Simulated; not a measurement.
**PtSe2: a changed input and its effect**

System: PtSe2 (3 atoms in the cell).
Method of the first run: DFT, PBE-D4, plane waves, PAW, no spin polarisation.

The structure was built on a prototype by a generator. The geometry comes from this level: PBE. Text and figures count atoms from 1; the logs count them from 0 in places.

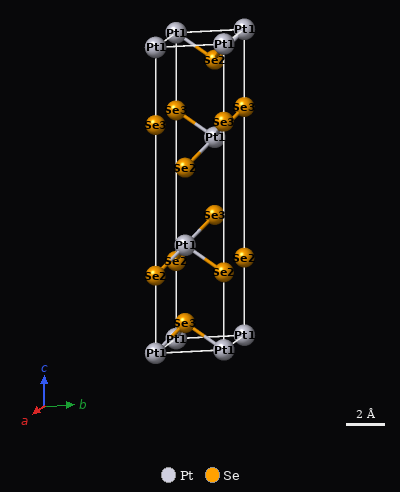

**Figure 1.** The input geometry (ball-and-stick view of the cell 3 times as large as that of the calculation, set on its symmetry axes, seen slightly off an axis; atoms are numbered from 1 in the order of the input). An atom can appear more than once, as a periodic image. Near neighbours in the periodic cell (some may lie outside the picture): Pt has 6 Se at 2.52 Å; Se has 3 Pt at 2.52 Å.

**The input, the first run**
```yaml
crystal:
  lattice:
    - [1.8550552203, 1.0710166308, 5.5340639825]
    - [-1.8550552203, 1.0710166308, 5.5340639825]
    - [0.0, -2.1420332616, 5.5340639825]
  atoms:
    - { symbol: Pt, position: [0.0, 0.0, 0.0] }
    - { symbol: Se, position: [0.2537812901, 0.2537812901, 0.2537812901] }
    - { symbol: Se, position: [0.7462187099, 0.7462187099, 0.7462187099] }
kpoints:
  mp_grid: { grid: [8, 8, 8] }
hamiltonian:
  xc: pbe
  dispersion: d4
scf:
  occupations: { method: fermi_dirac, width: 0.02 }
relax:
  f_tol: 0.005
  cell: {}
```

Command:
```bash
dft run input.yaml --threads 2 --pin off --max-ram 2211MiB --backend cpu --events-out ev --progress --plain --runs-dir out
```

Hardware: 2 threads of Arm Neoverse V1, 24 GiB of memory available, shared host.

**Output, shortened to warnings, some set-up lines, iterations and results (the first run)**
```
Basis set: ecut = 420 eV, 1291 PW (Γ), FFT grids on a1−a3, a2−a3, a3, exchange–correlation on 50×50×80 points (8 copies of the dense FFT grid, shifted against one another)
Symmetry: 12 space group operations
k-points: 65 of 512
Initial density: superposition of atomic densities (neutral atoms: chi_scale 0, normalization atom), corrected by the library's trained network
[...]
SCF iter   1: F=—  HF=-23463.669191 eV  |F-HF|=—  |Δ(HF+E_count)|=         —  Δρ=3.11e-3  dr2=4.61e-3  ethr=1.77e-3  ⟨swp⟩=6.0  Hψ=7527  notcnv=0
SCF iter   2: F=—  HF=-23463.670433 eV  |F-HF|=—  |Δ(HF+E_count)|=   1.24e-3  Δρ=1.34e-3  dr2=1.30e-3  ethr=9.22e-6  ⟨swp⟩=2.0  Hψ=3438  notcnv=0  defer=55
SCF iter   3: F=—  HF=-23463.670541 eV  |F-HF|=—  |Δ(HF+E_count)|=   1.09e-4  Δρ=7.74e-4  dr2=4.20e-4  ethr=2.60e-6  ⟨swp⟩=1.5  Hψ=1935  notcnv=0  defer=55
SCF iter   4: F=—  HF=-23463.670657 eV  |F-HF|=—  |Δ(HF+E_count)|=   1.16e-4  Δρ=1.56e-4  dr2=1.72e-5  ethr=8.40e-7  ⟨swp⟩=2.0  Hψ=2828  notcnv=0  defer=55
SCF iter   5: F=—  HF=-23463.670678 eV  |F-HF|=—  |Δ(HF+E_count)|=   2.08e-5  Δρ=4.47e-5  dr2=2.76e-6  ethr=3.44e-8  ⟨swp⟩=2.0  Hψ=3251  notcnv=0  defer=55
[... 21 lines ...]
SCF iter   4: F=—  HF=-23463.670745 eV  |F-HF|=—  |Δ(HF+E_count)|=  5.53e-10  Δρ=4.07e-7  dr2=1.27e-10  ethr=3.27e-12  ⟨swp⟩=2.1  Hψ=2282  notcnv=0
SCF iter   5: F=—  HF=-23463.670745 eV  |F-HF|=—  |Δ(HF+E_count)|=  4.98e-10  Δρ=1.62e-7  dr2=3.82e-11  ethr=1.00e-12  ⟨swp⟩=6.0  Hψ=8290  notcnv=0
SCF iter   6: F=-23463.670745 eV  HF=-23463.670745 eV  |F-HF|=0.00e0  |Δ(HF+E_count)|=  6.91e-11  Δρ=4.47e-8  dr2=2.77e-12  ethr=1.00e-12  ⟨swp⟩=5.4  Hψ=7765  notcnv=0
SCF 4 converged in 6 iterations: F = -23463.670745 eV  dr2 = 2.77e-12
relax step   4: F+E_penalty+E_count = -23463.67074455 eV  Δ(F+E_penalty+E_count) = -3.228e-5 eV  max|allowed force component| = 2.002e-4 eV/Å  Δτ_max = 0.0000 Å  P = -0.006 …
basis re-selected at this cell: Δ(F+E_penalty+E_count) = -3.228e-5 eV, ΔP = -0.000 GPa vs the last step (what re-selecting the basis moved, of the pressure what is left beyond the Pulay correction that the steps carried, after the strain that the cell walked since its last selection, with what the …
SCF converged after 6 iterations
Free energy (F): -23463.670745 eV
Harris-Foulkes:  -23463.670745 eV  (|F-HF|=0.00e0)
Internal energy: -23463.670509 eV  (E = F + TS)
E sigma→0 (E₀):  -23463.670627 eV
Entropy (-TS):   -0.000236 eV (-0.079 meV/atom)
Fermi energy:    11.629032 eV
--- Per-component energies (eV) ---
  E_band       = -1026.335680
  E_kinetic    = 874.170597
  E_local      = -7405.497007  (includes V_loc(G=0)·N_el)
  E_nonlocal   = -990.779234
  E_hartree    = 3424.102396
  E_xc         = -470.330312
  E_vxc        = -499.402491  (∫ρ·V_xc dr)
  E_paw        = -13277.729563  (= ΣΔE_a)
  E_vpaw       = 146.968749  (= ΣTr[D̂ρ^β])
  E_aug_tail   = -0.000985  (compensation charges beyond the density's cutoff)
  E_ewald      = -5616.227046
  E_disp       = -1.379353  (pairwise vdW)
  E_smearing   = -0.000236  (= −TS)
  E_closure    = -0.000000  (closes the sum)
  Σ components = -23463.670745   (vs F -23463.670745, Δ=0.00e0)
--- Forces (eV/Å), atoms counted from 1 ---
  atom   1  Pt    -0.00000000    -0.00000000     0.00000000
  atom   2  Se    -0.00000000     0.00000000     0.00020019
  atom   3  Se     0.00000000    -0.00000000    -0.00020019
  max |Σ_I F_I| component: 2.31e-18 eV/Å
--- Stress (GPa, compression-positive) ---
       -0.010272      -0.000000       0.000000
       -0.000000      -0.010272       0.000000
        0.000000       0.000000       0.001990
  P = ⅓ Tr σ = -0.0062 GPa (-0.062 kbar)
--- Relaxed structure (3 steps of the walk, 3 accepted, 1 SCFs on fresh bases) ---
  F+E_penalty+E_count = -23463.67074455 eV   max|allowed force component| = 2.002e-4 eV/Å   (the final SCF, on the basis selected at the relaxed cell)
  cell:  # Å, volume = 66.1566 Å³
    - [1.855420528734019, 1.0712275417245438, 5.547505198199925]
    - [-1.855420528734019, 1.0712275417245438, 5.547505198199925]
    - [-1.7052447321022241e-34, -2.1424550834490876, 5.547505198199925]
  atoms:
    - { symbol: Pt, position: [-8.707301428743153e-21, -8.707301428743055e-21, -8.707301428743084e-21] }
[...]
```

For the second run the input was changed thus:
```diff
-  xc: pbe
-  dispersion: d4
+  xc: r2scan
+  dispersion: rvv10
```

What does this change do to the results?

The total energies belong to different models, so their difference says nothing on which is more stable or more accurate. The volume per atom goes from 22.05 to 22.66 Å³. The functional changes from PBE to r2SCAN. The SCF takes 43 iterations over all geometry steps against 23. The default cutoff goes from 420 to 500 eV with the change. On the same kind of shared host the second run took about 6.4 times as long.

**Output, shortened to warnings, some set-up lines, iterations and results (the second run)**
```
Basis set: ecut = 500 eV, 1677 PW (Γ), FFT grids on a1−a3, a2−a3, a3, exchange–correlation on 128×128×200 points (64 copies of the dense FFT grid, shifted against one another)
Symmetry: 12 space group operations
k-points: 65 of 512
Initial density: superposition of atomic densities (neutral atoms: chi_scale 0, normalization atom), corrected by the library's trained network
[...]
SCF iter   1: F=—  HF=-23488.728991 eV  |F-HF|=—  |Δ(HF+E_count)|=         —  Δρ=5.94e-3  dr2=7.76e-3  dr2_τ=5.85e-2  ethr=1.77e-3  ⟨swp⟩=6.1  Hψ=7551  notcnv=0
SCF iter   2: F=—  HF=-23488.766110 eV  |F-HF|=—  |Δ(HF+E_count)|=   3.71e-2  Δρ=3.79e-3  dr2=3.50e-3  dr2_τ=3.43e-4  ethr=1.55e-5  ⟨swp⟩=2.0  Hψ=4343  notcnv=0  defer=55
SCF iter   3: F=—  HF=-23488.767514 eV  |F-HF|=—  |Δ(HF+E_count)|=   1.40e-3  Δρ=9.59e-4  dr2=3.95e-4  dr2_τ=5.11e-5  ethr=6.99e-6  ⟨swp⟩=2.0  Hψ=2358  notcnv=0  defer=55
SCF iter   4: F=—  HF=-23488.767620 eV  |F-HF|=—  |Δ(HF+E_count)|=   1.06e-4  Δρ=2.46e-4  dr2=5.24e-5  dr2_τ=1.14e-5  ethr=7.90e-7  ⟨swp⟩=2.0  Hψ=2661  notcnv=0  defer=55
SCF iter   5: F=—  HF=-23488.767624 eV  |F-HF|=—  |Δ(HF+E_count)|=   3.80e-6  Δρ=1.35e-4  dr2=8.24e-6  dr2_τ=8.97e-7  ethr=1.05e-7  ⟨swp⟩=2.0  Hψ=2551  notcnv=0  defer=55
[... 47 lines ...]
SCF iter   4: F=—  HF=-23488.783263 eV  |F-HF|=—  |Δ(HF+E_count)|=   3.21e-8  Δρ=1.86e-6  dr2=8.51e-10  dr2_τ=3.57e-10  ethr=3.01e-11  ⟨swp⟩=2.0  Hψ=2524  notcnv=0
SCF iter   5: F=—  HF=-23488.783263 eV  |F-HF|=—  |Δ(HF+E_count)|=   1.80e-9  Δρ=3.29e-7  dr2=8.52e-11  dr2_τ=1.54e-11  ethr=1.70e-12  ⟨swp⟩=2.0  Hψ=3380  notcnv=0
SCF iter   6: F=-23488.783263 eV  HF=-23488.783263 eV  |F-HF|=2.55e-11  |Δ(HF+E_count)|=  2.91e-11  Δρ=1.60e-7  dr2=1.77e-11  dr2_τ=3.37e-12  ethr=1.00e-12  ⟨swp⟩=6.0  …
SCF 7 converged in 6 iterations: F = -23488.783263 eV  dr2 = 1.77e-11
relax step   7: F+E_penalty+E_count = -23488.78326299 eV  Δ(F+E_penalty+E_count) = -3.412e-4 eV  max|allowed force component| = 4.444e-4 eV/Å  Δτ_max = 0.0000 Å  P = +0.003 …
basis re-selected at this cell: Δ(F+E_penalty+E_count) = -3.412e-4 eV, ΔP = +0.003 GPa vs the last step (what re-selecting the basis moved, of the pressure what is left beyond the Pulay correction that the steps carried, after the strain that the cell walked since its last selection, with what the …
SCF converged after 6 iterations
Free energy (F): -23488.783263 eV
Harris-Foulkes:  -23488.783263 eV  (|F-HF|=2.55e-11)
Internal energy: -23488.783263 eV  (E = F + TS)
E sigma→0 (E₀):  -23488.783263 eV
Entropy (-TS):   -0.000000 eV (-0.000 meV/atom)
Fermi energy:    10.892606 eV
--- Per-component energies (eV) ---
  E_band       = -1097.954344
  E_kinetic    = 873.740594
  E_local      = -7747.500585  (includes V_loc(G=0)·N_el)
  E_nonlocal   = -988.124935
  E_hartree    = 3583.094550
  E_xc         = -440.911734
  E_vxc        = -547.984363  (∫ρ·V_xc dr)
  E_paw        = -13330.987942  (= ΣΔE_a)
  E_vpaw       = 113.640385  (= ΣTr[D̂ρ^β])
  E_aug_tail   = -0.000302  (compensation charges beyond the density's cutoff)
  E_vtau       = 32.085914  (kinetic-family band-sum trace: ∫τ·v_τ [+ j·A + Jᵃ·Aᵃ] dr)
  E_ewald      = -5434.331874
  E_core_change = -3.761035  (= ΣΔE_core)
  E_smearing   = -0.000000  (= −TS)
  E_closure    = -0.000000  (closes the sum)
  Σ components = -23488.783263   (vs F -23488.783263, Δ=0.00e0)
--- Forces (eV/Å), atoms counted from 1 ---
  atom   1  Pt     0.00000000     0.00000000     0.00000000
  atom   2  Se    -0.00000000    -0.00000000    -0.00044445
  atom   3  Se     0.00000000     0.00000000     0.00044445
  max |Σ_I F_I| component: 1.16e-18 eV/Å
--- Stress (GPa, compression-positive) ---
        0.000665      -0.000000       0.000000
       -0.000000       0.000665       0.000000
        0.000000       0.000000       0.007204
  P = ⅓ Tr σ = 0.0028 GPa (0.028 kbar)
--- Relaxed structure (6 steps of the walk, 6 accepted, 1 SCFs on fresh bases) ---
  F+E_penalty+E_count = -23488.78326299 eV   max|allowed force component| = 4.444e-4 eV/Å   (the final SCF, on the basis selected at the relaxed cell)
  cell:  # Å, volume = 67.9814 Å³
[...]
```

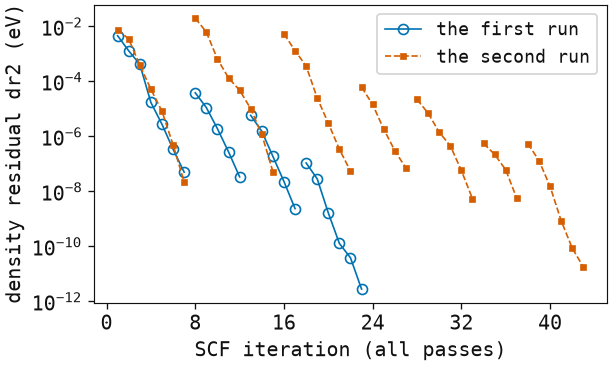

**Figure 2.** Convergence of the two runs: density residual dr2 against the SCF iteration. A break in a curve parts two SCF passes. The first run takes 23 iterations in all, and the second run takes 43.

**The two runs side by side**

| quantity | the first run | the second run |
| --- | --- | --- |
| outcome | converged | converged |
| free energy per atom (eV) | −7821.2236 | −7829.5944 |
| pressure (GPa) | −0.01 | 0.00 |
| volume per atom (Å³) | 22.05 | 22.66 |
| largest force (eV/Å) | 0.000 | 0.000 |
| SCF iterations | 23 | 43 |
| irreducible k-points | 65 | 65 |
| wall time (shared host) | 12 s | 76 s |

For both runs: Spin–orbit coupling is left out, which matters for Pt.
